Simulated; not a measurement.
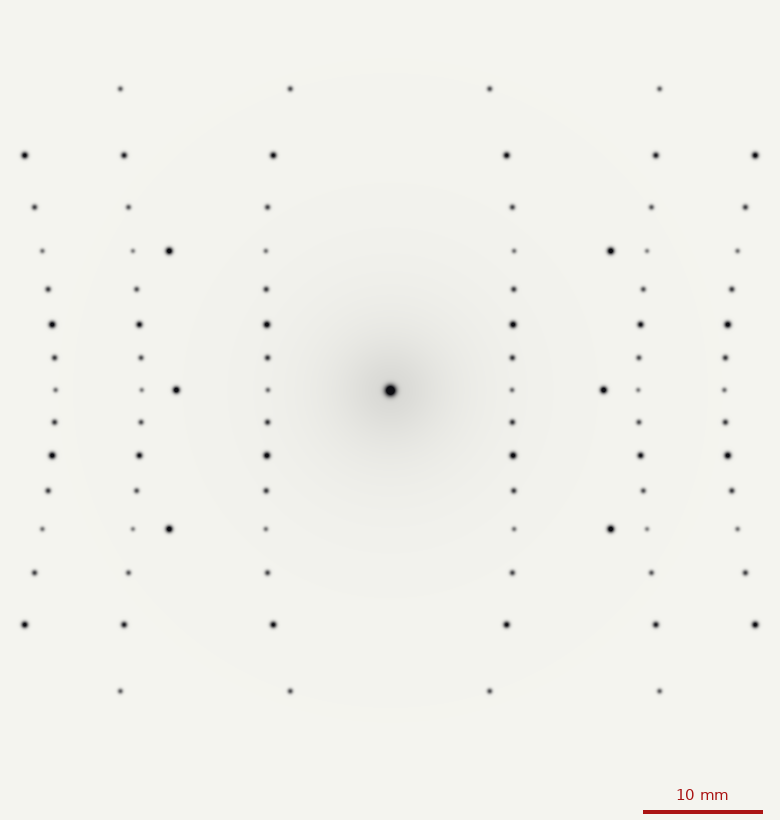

Simulated X-ray rotation photograph: Cu Kα radiation (λ = 1.5418 Å), cylindrical film of radius 28.65 mm unrolled, rotation axis vertical and normal to the beam, kinematic intensities without Lorentz or polarisation factors, the film spanning ±63° about the beam; spots down to d = 1.40 Å.

Question: What lattice repeat along the rotation axis do the layer lines give?

Answer: The first layer line lies 2.7 mm from the equator, so tan ν = 0.095, sin ν = 0.095 and the period is λ/sin ν = 16.25 Å. Further lines follow at 5.5, 8.5, 11.8, 15.4, 19.8, 25.5 mm.

The crystal is Rb, space group P6_3/mmc (No. 194), a = 4.98 Å, c = 16.25 Å (hexagonal axes). Structure: the input geometry of an electronic-structure calculation (not necessarily at equilibrium); the starting structure was generated, so it need not be a known form of this composition.

Question: About which axis was it rotated?

Answer: About [001], whose length in the conventional cell is 16.251 Å.

The run behind this (4 atoms in its input) took 2.9 s on 2 threads of Intel Xeon 6975P-C (Granite Rapids). The host was shared, and the program was a development build.
